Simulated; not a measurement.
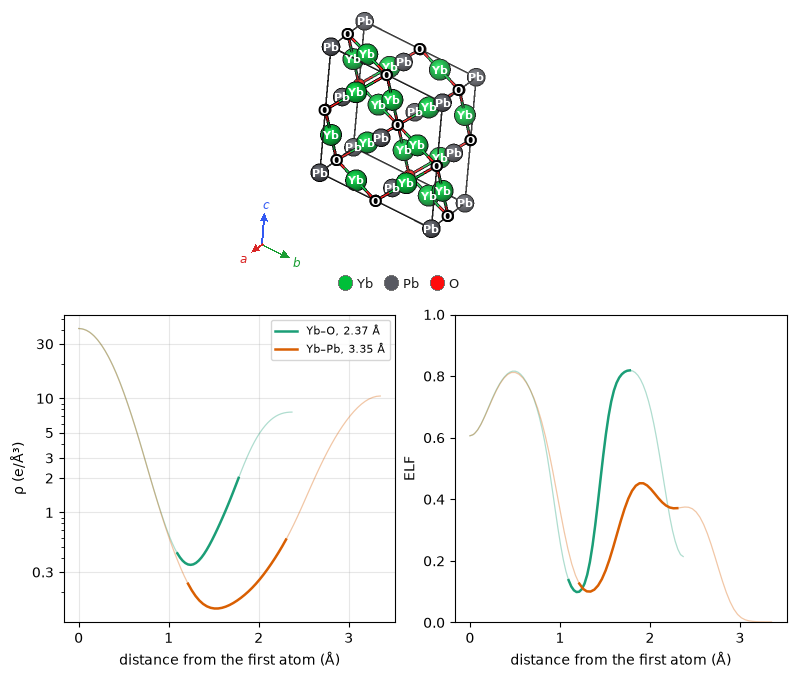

Yb$_{3}$PbO. Valence electron density and ELF along straight lines between neighbouring atoms. Thin, pale parts lie inside the atomic spheres. The structure is drawn too.

Space group Pm-3m; a generated structure, not necessarily the stable one; computed without spin polarisation; no Hubbard U on the f states and no spin–orbit coupling.

Theory: DFT PBEsol, scalar-relativistic, plane waves, PAW.

The density is the valence pseudo-density of a PAW calculation; it isn't the true density close to the nuclei.

What can be read from the curves?

Answer. Yb–O (2.37 Å): the density is about 0.36 e/Å³ at the midpoint; the ELF is about 0.10 at the midpoint (no localised pair shows between them).
Yb–Pb (3.35 Å): ρ at the midpoint is about 0.15 e/Å³; the ELF is about 0.35 at the midpoint and 0.10 at its lowest between the atoms: no shared electron pair shows on this line.

The PBEsol single point behind this (20 atoms in its input) took 7.5 s on 8 threads of Arm Neoverse V1, with a peak memory of 1.9 GiB. The host was shared with other jobs. The program was a development build.
